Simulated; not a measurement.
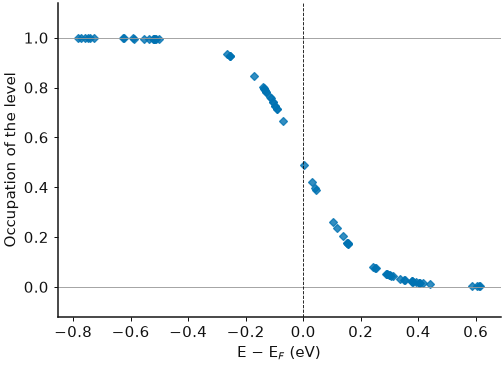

Occupations of the one-electron levels of the k mesh against their energy, from a run on Cs2MnS2, space group Ibam, 10 atoms in the cell, with the program.

### Which smearing scheme was used (Fermi-Dirac, Gaussian, Methfessel-Paxton or cold), and about what width?

Fermi-Dirac smearing with a width of 0.1 eV. The occupations stay between 0 and 1 and have long exponential tails; the slope at the Fermi level is 1/(4 × width).

The run behind this (10 atoms in its input) took 16 s of wall time on one thread of Arm Neoverse V1. The host was shared, and the program was a development build.
